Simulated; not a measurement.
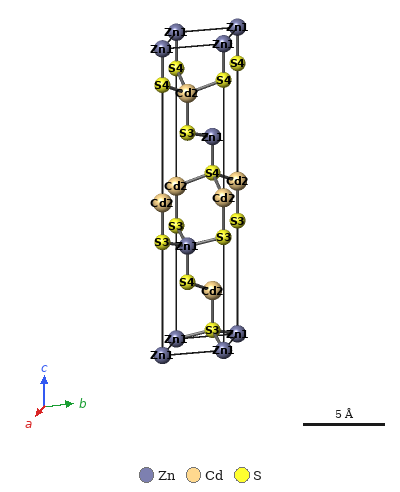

**Figure 1.** The structure as given in the input (ball-and-stick view of the cell 3 times as large as that of the calculation, set on its symmetry axes, seen slightly off an axis; atoms are numbered from 1 in the order of the input). Near neighbours in the crystal (not all of them lie inside the picture): Zn has 4 S at 2.32 to 2.40 Å; Cd has 4 S at 2.50 to 2.53 Å; S has 1 Cd at 2.53 Å and 3 Zn at 2.40 Å; S has 3 Cd at 2.50 Å and 1 Zn at 2.32 Å.

**Run report: ZnCdS2, band-structure calculation**

The run: band-structure calculation of ZnCdS2 (4 atoms in the cell). Method and program: DFT, r2SCAN, plane waves, PAW, no spin polarisation.

The structure was built on a prototype by a generator; it need not be a known phase. The geometry comes from this level: r2SCAN. Figures and captions count atoms from 1; the log counts them from 0 in places.

## What the program printed
```
basis.fft_grid_basis auto: the FFT boxes are laid along the combinations [[1, -1, 0], [0, 1, 0], [0, -1, 1]] of the cell's own vectors, 3.967, 6.954 and 3.967 Å long. The dense box has 30×54×30 points. Along the cell's own vectors, as sized, it would have 54×54×54, 3.24 times as many. Of the 6 symmetry operations that the crystal satisfies within crystal.symmetry.tolerance (time reversal apart; of a slab, those that keep its plane) the dense box along the cell's own vectors carries 6, and the one as laid loses 4 of those. basis.fft_grid_basis: typed keeps the cell's own vectors: state it where this run's energies or levels are differenced outside the engine with another run's, or held beside a run that keeps those vectors. Those combinations have planes normal to reciprocal vector 3, as the cell's own vectors have. Each planar average written beside output.write_density, output.write_potential has a row for each plane of the box: 30. The volumetric files lie along those combinations, not along the cell's own vectors: a cube or XSF file states them, and fields.json those of NumPy files.
scf.n_extra_bands = 5 over 22 filled bands (N_el = 44.0): the run solves 27 bands
Engine: dft, aarch64-unknown-linux-gnu
Pseudopotentials: kind: paw
Pseudopotential: Zn, paw, valence charge 12, recommended cutoff 500 eV (meta_gga), Zn.paw
Pseudopotential: Cd, paw, valence charge 20, recommended cutoff 500 eV (meta_gga), Cd.paw
Pseudopotential: S, paw, valence charge 6, recommended cutoff 500 eV (meta_gga), S.paw
Functional definition: r2SCAN
  parameter k0 = 0.174
  parameter k1 = 0.065
  parameter a1 = 4.9479
  exchange = r2scan_x(k0 = k0, k1 = k1, a1 = a1)
  correlation = r2scan_c
Crystal: 4 atoms, lattice volume = 89.492 Å³
Basis set: ecut = 500 eV, 2279 PW (Γ), FFT grids on a1−a2, a2, −a2+a3, exchange–correlation on 120×216×120 points (64 copies of the dense FFT grid, shifted against one another)
Bands: 27, of which v1, the nominal top of the filled ones, is band 22 counted from 1 (21 counted from 0)
Symmetry: 6 space group operations
Space group: R3m (ITA 160), of the structure as read, at distance tolerance 4.5e-5 Å
k-points: 65 of 512 (time reversal used)
Non-local potential: Zn, projectors of the file, l = 0: 2, l = 1: 2, l = 2: 3, l = 3: 1
Non-local potential: Cd, projectors of the file, l = 0: 3, l = 1: 2, l = 2: 2, l = 3: 1
Non-local potential: S, projectors of the file, l = 0: 2, l = 1: 2, l = 2: 2
PAW form: soft (Blöchl's): semilocal exchange-correlation on the pseudo side does not see the compensation charge
PAW frozen core: Zn, regenerated for the run's functional (the file was generated under x = pbe(κ = 0.804, μ = 0.2195149727645171), c = pbe(β = 0.06672455060314922))
PAW frozen core: Cd, regenerated for the run's functional (the file was generated under x = pbe(κ = 0.804, μ = 0.2195149727645171), c = pbe(β = 0.06672455060314922))
PAW frozen core: S, regenerated for the run's functional (the file was generated under x = pbe(κ = 0.804, μ = 0.2195149727645171), c = pbe(β = 0.06672455060314922))
PAW one-centre angular grid: Zn, 590 points (default); XC on 261 of its mesh's 2673 points in the sphere
PAW one-centre angular grid: Cd, 590 points (default); XC on 160 Gauss nodes
PAW one-centre angular grid: S, 302 points (default); XC on 160 Gauss nodes
Initial density: superposition of atomic densities (neutral atoms: chi_scale 0, normalization atom), corrected by the library's trained network
Initial wavefunctions: pseudopotential atomic-orbital guess
Functional: x = r2scan, c = r2scan; τ floored in thin density (d = 2e-4 eV/Å³)
SCF iter   1: F=—  HF=-13408.914796 eV  |F-HF|=—  |Δ(HF+E_count)|=         —  Δρ=1.13e-2  dr2=5.71e-2  dr2_τ=2.22e-2  ethr=1.77e-3  ⟨swp⟩=4.9  Hψ=6437  notcnv=0  defer=185
preconditioner: auto → Resta (q_TF=auto, 2.424 Å⁻¹)  ε∞=5.0  [insulator: Δε(μ)=1.788 eV  Ē_g=11.848 eV  n_scr=22 (ndim 8)  ℏωp=23.6 eV  f_vac=0.079  ε∞_Penn≈5.0]
SCF iter   2: F=—  HF=-13408.924182 eV  |F-HF|=—  |Δ(HF+E_count)|=   9.39e-3  Δρ=2.99e-3  dr2=4.17e-3  dr2_τ=6.95e-4  ethr=1.30e-4  ⟨swp⟩=2.0  Hψ=3132  notcnv=0  defer=195
SCF iter   3: F=—  HF=-13408.923151 eV  |F-HF|=—  |Δ(HF+E_count)|=   1.03e-3  Δρ=2.77e-3  dr2=3.32e-3  dr2_τ=1.81e-4  ethr=9.47e-6  ⟨swp⟩=2.0  Hψ=2547  notcnv=0  defer=195
SCF iter   4: F=—  HF=-13408.923342 eV  |F-HF|=—  |Δ(HF+E_count)|=   1.91e-4  Δρ=1.10e-3  dr2=6.10e-4  dr2_τ=3.15e-5  ethr=7.54e-6  ⟨swp⟩=2.0  Hψ=1820  notcnv=0  defer=195
SCF iter   5: F=—  HF=-13408.923409 eV  |F-HF|=—  |Δ(HF+E_count)|=   6.71e-5  Δρ=2.58e-4  dr2=4.63e-5  dr2_τ=3.10e-6  ethr=1.39e-6  ⟨swp⟩=2.5  Hψ=3152  notcnv=0  defer=174
SCF iter   6: F=—  HF=-13408.923420 eV  |F-HF|=—  |Δ(HF+E_count)|=   1.11e-5  Δρ=6.19e-5  dr2=3.81e-6  dr2_τ=7.27e-8  ethr=1.05e-7  ⟨swp⟩=2.5  Hψ=2831  notcnv=0  defer=65
SCF iter   7: F=—  HF=-13408.923420 eV  |F-HF|=—  |Δ(HF+E_count)|=   4.24e-7  Δρ=1.48e-5  dr2=2.53e-7  dr2_τ=6.55e-9  ethr=8.65e-9  ⟨swp⟩=2.0  Hψ=2750  notcnv=0  defer=65
SCF iter   8: F=-13408.923420 eV  HF=-13408.923420 eV  |F-HF|=5.44e-9  |Δ(HF+E_count)|=   7.71e-8  Δρ=3.93e-6  dr2=1.64e-8  dr2_τ=6.42e-10  ethr=2.27e-10  ⟨swp⟩=13.2  Hψ=14480  notcnv=0
SCF 1 converged in 8 iterations: F = -13408.923420 eV  dr2 = 1.64e-8
  greatest PAW one-centre occupation: 1.001 electrons in one spin orbital (limit 2), on the Cd atom at site 1 (counted from 0), in its partial waves of l = 1
NSCF: frozen V_eff on 8 k-points
SCF converged after 8 iterations
Free energy (F): -13408.923420 eV
Harris-Foulkes:  -13408.923420 eV  (|F-HF|=5.44e-9)
Internal energy: -13408.923420 eV  (E = F + TS)
E sigma→0 (E₀):  -13408.923420 eV
Fermi energy:    6.168639 eV
--- Per-component energies (eV) ---
  E_band       = -539.964297
  E_kinetic    = 849.075894
  E_local      = -6156.968757  (includes V_loc(G=0)·N_el)
  E_nonlocal   = 710.263317
  E_hartree    = 2750.187881
  E_xc         = -475.421543
  E_vxc        = -487.993765  (∫ρ·V_xc dr)
  E_paw        = -7176.412427  (= ΣΔE_a)
  E_vpaw       = -983.741227  (= ΣTr[D̂ρ^β])
  E_aug_tail   = -0.000042  (compensation charges beyond the density's cutoff)
  E_vtau       = 29.026181  (kinetic-family band-sum trace: ∫τ·v_τ [+ j·A + Jᵃ·Aᵃ] dr)
  E_ewald      = -3908.680821
  E_core_change = -0.966923  (= ΣΔE_core)
  E_smearing   = -0.000000  (= −TS)
  E_closure    = 0.000000  (closes the sum)
  Σ components = -13408.923420   (vs F -13408.923420, Δ=0.00e0)
--- Forces (eV/Å), atoms counted from 1 ---
  atom   1  Zn     0.00000000     0.00000000    -0.00292663
  atom   2  Cd     0.00000000     0.00000000    -0.00274883
  atom   3  S      0.00000000    -0.00000000     0.00286731
  atom   4  S      0.00000000    -0.00000000     0.00282399
  max |Σ_I F_I| component: 1.58e-5 eV/Å
--- Stress (GPa, compression-positive) ---
       -0.012437       0.000000       0.000000
        0.000000      -0.012437      -0.000000
        0.000000      -0.000000      -0.000310
  P = ⅓ Tr σ = -0.0084 GPa (-0.084 kbar)
--- Band table (eV; the first three rows and the last of 65) ---
  k-point 0: bands = ["-97.9849", "-58.1514", "-58.1514", "-58.1406", "-7.1294", "-6.4087", "-1.8529", "-1.8529", "-1.6163", "-1.4146", "-1.4146", "-0.2524", "-0.2524", "0.0659", "0.1220", "0.1220", "1.1623", "5.1833", "5.1833", "5.9845", "6.1686", "6.1686", "7.9937", "9.7977", "12.8495", "12.9159", "12.9159"]
  k-point 1: bands = ["-97.9849", "-58.1515", "-58.1514", "-58.1406", "-7.0456", "-6.3764", "-1.8230", "-1.8192", "-1.5972", "-1.4229", "-1.4113", "-0.2457", "-0.2293", "0.0558", "0.1216", "0.1241", "1.3174", "4.5073", "5.0411", "5.3370", "5.8805", "5.9713", "8.7876", "10.3959", "12.5180", "12.9786", "13.2722"]
  k-point 2: bands = ["-97.9849", "-58.1518", "-58.1515", "-58.1406", "-6.8256", "-6.3068", "-1.7569", "-1.7329", "-1.5392", "-1.4263", "-1.3931", "-0.2176", "-0.1750", "0.0447", "0.1251", "0.1491", "1.6710", "3.4162", "4.0424", "4.7273", "5.4254", "5.5291", "9.8783", "11.0089", "12.0745", "12.6906", "13.7818"]
  k-point 64: bands = ["-97.9849", "-58.1514", "-58.1514", "-58.1406", "-6.9429", "-6.6222", "-1.8503", "-1.8503", "-1.7589", "-1.4105", "-1.4105", "-0.2624", "-0.2624", "-0.2474", "0.1179", "0.1179", "3.2456", "3.4379", "5.3818", "5.3818", "5.9178", "5.9178", "9.3453", "9.9702", "12.1695", "13.1862", "13.1862"]
```

## File bands.tsv
```
# k_distance	band_0	band_1	band_2	band_3	band_4	band_5	band_6	band_7	band_8	band_9	band_10	band_11	band_12	band_13	band_14	band_15	band_16	band_17	band_18	band_19	band_20	band_21	band_22	band_23	band_24	band_25	band_26
# fermi_ev = 6.168639
# lock_threshold_ev = 1e-6
# [0, 0, 0] at k_distance = 0.000000
# [-0.5, -0.5, -0.5] at k_distance = 0.478470
# [-0.5, -0.1869479453, -0.8130520547] at k_distance = 1.470094
# [-0.1869479453, 0.1869479453, -0.5] at k_distance = 1.807924
# [0, 0, -0.5] at k_distance = 2.400101
# [0, 0.3434739726, -0.3434739726] at k_distance = 2.967675
# [-0.3434739726, 0, -0.6565260274] at k_distance = 3.291471
# [-0.5, 0, -0.5] at k_distance = 3.787283
# levels_relative_to = fermi_ev
# free_energy_ev = -13408.923420
# largest_residual_norms_ev = 2.002e-3 2.507e-3 2.614e-3 2.672e-3 6.342e-4 5.961e-4 3.490e-4 3.198e-4 3.314e-4 2.971e-4 4.065e-4 4.604e-4 4.708e-4 7.227e-4 4.414e-4 6.786e-4 1.429e-3 1.393e-3 4.808e-4 1.411e-3 1.146e-3 1.994e-3 8.416e-4 1.071e-3 2.075e-3 1.480e-3 2.013e-3
0.000000	-104.153545	-64.319993	-64.319993	-64.309236	-13.297992	-12.577336	-8.021584	-8.021584	-7.784969	-7.583206	-7.583206	-6.421061	-6.421061	-6.102787	-6.046646	-6.046646	-5.006352	-0.985307	-0.985307	-0.184150	0.000000	0.000000	1.825095	3.629047	6.680866	6.747244	6.747244
0.478470	-104.153553	-64.319995	-64.319995	-64.309236	-13.111566	-12.790870	-8.018979	-8.018979	-7.927531	-7.579113	-7.579113	-6.431068	-6.431068	-6.416060	-6.050738	-6.050738	-2.923023	-2.730754	-0.786818	-0.786818	-0.250886	-0.250886	3.176626	3.801589	6.000907	7.017531	7.017531
1.470094	-104.153520	-64.320760	-64.320596	-64.309141	-12.477602	-12.448993	-7.911667	-7.670867	-7.643318	-7.592986	-7.249094	-6.286262	-6.137459	-6.111982	-6.063141	-5.816279	-4.657802	-4.148738	-2.889195	-2.509812	-1.681074	-1.551382	4.647008	4.887989	6.020126	6.592819	7.975280
1.807924	-104.153520	-64.320760	-64.320596	-64.309141	-12.477602	-12.448993	-7.911667	-7.670867	-7.643318	-7.592986	-7.249094	-6.286262	-6.137459	-6.111982	-6.063141	-5.816279	-4.657802	-4.148738	-2.889195	-2.509812	-1.681074	-1.551382	4.647008	4.887989	6.020126	6.592819	7.975280
2.400101	-104.153514	-64.320955	-64.320252	-64.309150	-12.561832	-12.471510	-7.858176	-7.842579	-7.615000	-7.499443	-7.414916	-6.302931	-6.278461	-6.089254	-6.018997	-5.939628	-4.537910	-3.942651	-2.395152	-2.235894	-1.827166	-1.218206	4.223930	5.039726	5.605475	6.309097	7.640923
2.967675	-104.153518	-64.320748	-64.320614	-64.309139	-12.476696	-12.445574	-7.911451	-7.661178	-7.648492	-7.595103	-7.246620	-6.285238	-6.128383	-6.118599	-6.063960	-5.811984	-4.640394	-4.119646	-3.013104	-2.454100	-1.749537	-1.541580	4.571016	5.347530	5.798645	6.568281	7.688408
3.291471	-104.153518	-64.320748	-64.320614	-64.309139	-12.476696	-12.445574	-7.911451	-7.661178	-7.648492	-7.595103	-7.246620	-6.285238	-6.128383	-6.118599	-6.063960	-5.811984	-4.640394	-4.119646	-3.013104	-2.454100	-1.749537	-1.541580	4.571016	5.347530	5.798645	6.568281	7.688408
3.787283	-104.153532	-64.320958	-64.320255	-64.309153	-12.625212	-12.399164	-7.861409	-7.829189	-7.634751	-7.499370	-7.352619	-6.261344	-6.245898	-6.119427	-6.015501	-5.915064	-5.021814	-4.243897	-2.188666	-2.157364	-0.957277	-0.770550	3.359196	3.747477	4.504962	7.275099	7.391628
```

## File rho_z.tsv
```
# z_ang	rho[e/angstrom^3]
# format = dft-planar-average/11
# lattice	1.983578520	1.145219592	6.565918297
# lattice	-1.983578520	1.145219592	6.565918297
# lattice	0.000000000	-2.290439185	6.565918297
# sites	4
# site	30	1.983578520	1.145219592	6.570111309
# site	48	0.000000000	-0.000000000	9.809388373
# site	16	0.000000000	-0.000000000	7.277079856
# site	16	0.000000000	-0.000000000	17.380409818
0.000000	7.661461e-1
0.231798	6.985527e-1
0.463597	5.463923e-1
0.695395	3.990293e-1
0.927193	3.048189e-1
1.158991	2.610321e-1
1.390790	2.482435e-1
1.622588	2.538235e-1
1.854386	2.767980e-1
2.086184	3.244857e-1
2.317983	4.058427e-1
2.549781	5.231318e-1
2.781579	6.647716e-1
3.013378	8.035109e-1
3.245176	9.034570e-1
3.476974	9.341915e-1
3.708772	8.850584e-1
3.940571	7.708760e-1
4.172369	6.246585e-1
4.404167	4.827143e-1
4.635965	3.709445e-1
4.867764	2.986912e-1
5.099562	2.613843e-1
5.331360	2.481839e-1
5.563159	2.504400e-1
5.794957	2.682896e-1
6.026755	3.140112e-1
6.258553	4.073145e-1
6.490352	5.519825e-1
6.722150	7.011224e-1
```

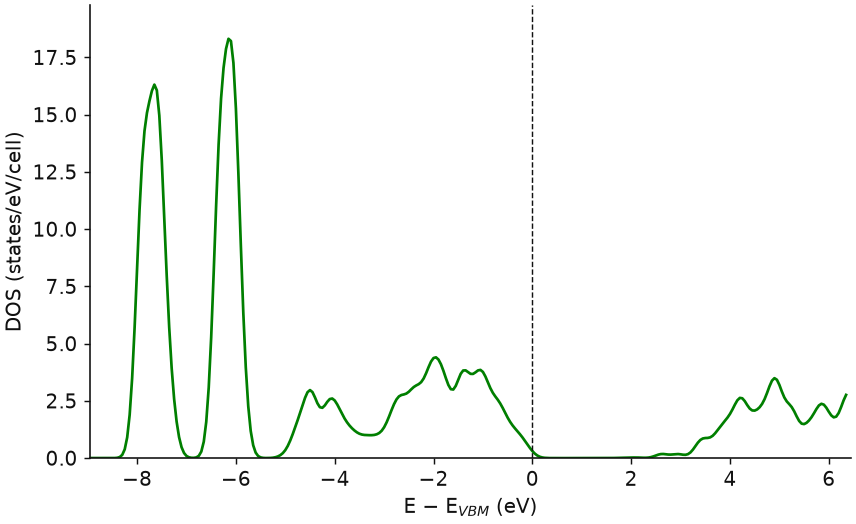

**Figure 2.** Density of states (the curve is built from the levels of the k mesh with Gaussians 0.3 eV wide, which also blur the band edges), with energies from the valence-band top. There is a gap of 1.83 eV on the k-point mesh. Small ripples come from the finite k-point mesh.

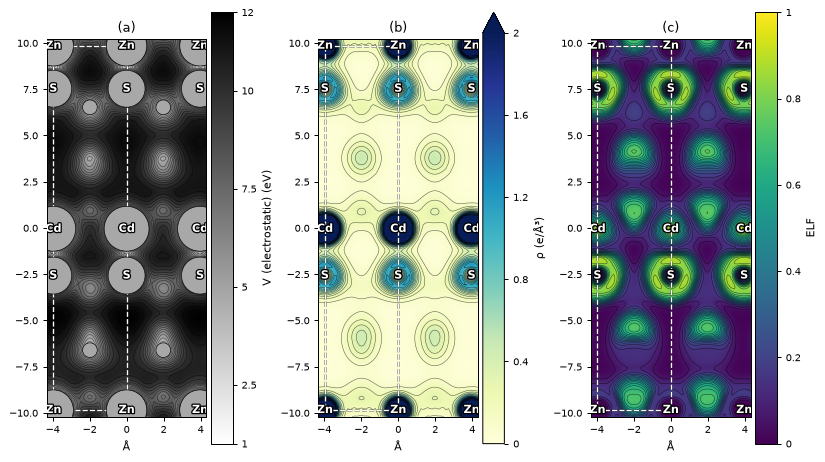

**Figure 3.** (a) electrostatic potential energy of an electron; (b) valence charge density (pseudo); (c) electron localisation function on the (100) plane of the conventional cell. Grey discs, where drawn, cover atomic cores. The plane passes through Zn, Cd and S nuclei. Zn–S (2.32 Å): ρ at the midpoint is about 0.52 e/Å³; the ELF is about 0.55 at the midpoint. Away from the nuclei the density in this plane falls to 0.01 e/Å³ at its lowest. The strong features right at Cd lie inside the PAW spheres (semicore, d or f shells) and say nothing about bonding. Outside the cores the potential energy rises away from the atoms and is highest about 2.3 Å from the nearest atoms; outside the discs it spans about 10 eV, and its zero is arbitrary. The plotted fields are those of the smooth pseudo-waves, so they aren't physical inside the PAW spheres.

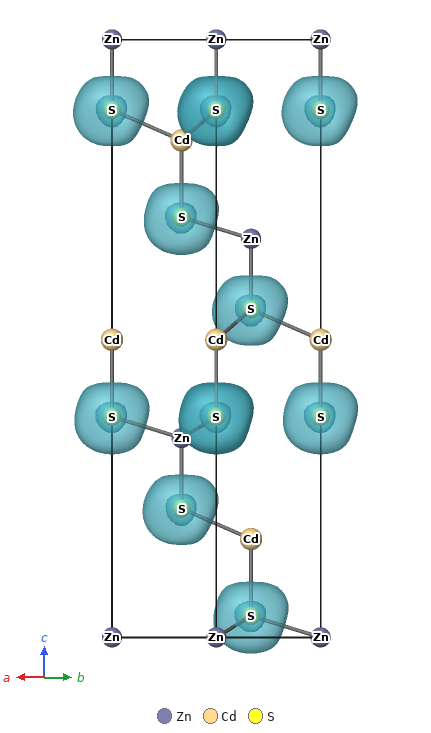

**Figure 4.** Isosurface of the electron localisation function at 0.65 (cyan), seen along [110]. Only the valence region is drawn (cores and ρ < 0.01 e/Å³ removed). Sticks mark near contacts. The outline is the cell set on symmetry axes. Values along some short contacts: Zn–S (2.32 Å): the ELF is about 0.55 at the midpoint. Cd–S (2.50 Å): the ELF is about 0.35 at the midpoint.

The run was set up as follows.

## The input
```yaml
crystal:
  lattice:
    - [1.9835785199, 1.1452195924, 6.5659182969]
    - [-1.9835785199, 1.1452195924, 6.5659182969]
    - [0.0, -2.2904391848, 6.5659182968]
  atoms:
    - { symbol: Zn, position: [1.0002128675, 0.0002128675, 0.0002128675] }
    - { symbol: Cd, position: [0.4979952501, 0.4979952501, 0.4979952501] }
    - { symbol: S, position: [0.3694370194, 0.3694370194, 0.3694370194] }
    - { symbol: S, position: [0.882354863, 0.882354863, 0.882354863] }
kpoints:
  mp_grid: { grid: [8, 8, 8] }
  band_path:
    path:
      - [0.0, 0.0, 0.0]
      - [-0.5, -0.5, -0.5]
      - [-0.5, -0.1869479453, -0.8130520547]
      - [-0.1869479453, 0.1869479453, -0.5]
      - [0.0, 0.0, -0.5]
      - [0.0, 0.3434739726, -0.3434739726]
      - [-0.3434739726, 0.0, -0.6565260274]
      - [-0.5, 0.0, -0.5]
    npoints: 1
hamiltonian:
  xc: r2scan
scf:
  occupations: { method: fixed }
  n_extra_bands: 5
output:
  forces: true
  stress: true
  eigenvalues: true
  write_density: true
  write_potential: true
  elf: true
  volumetric_format: npy
```

Launch command:
```bash
dft run input.yaml --threads 2 --pin off --max-ram 2211MiB --backend cpu --events-out ev --progress --plain --runs-dir out
```

## Summary

```json
{"quantity": "outcome", "value": "converged"}
{"quantity": "space group (tolerance 0.01 Å)", "value": "R3m (160)"}
{"quantity": "electrons treated", "value": "44"}
{"quantity": "free energy", "value": "−13408.9234 eV"}
{"quantity": "Fermi energy", "value": "6.169 eV"}
{"quantity": "gap on the k-point mesh", "value": "1.83 eV"}
{"quantity": "pressure", "value": "−0.01 GPa"}
{"quantity": "largest force (length of the vector)", "value": "0.003 eV/Å"}
{"quantity": "hardware", "value": "2 threads of Arm Neoverse N1, 98 GiB of memory available, shared host"}
{"quantity": "wall time", "value": "46 s (CPU time 91 s)"}
{"quantity": "peak memory", "value": "0.59 GiB"}
```
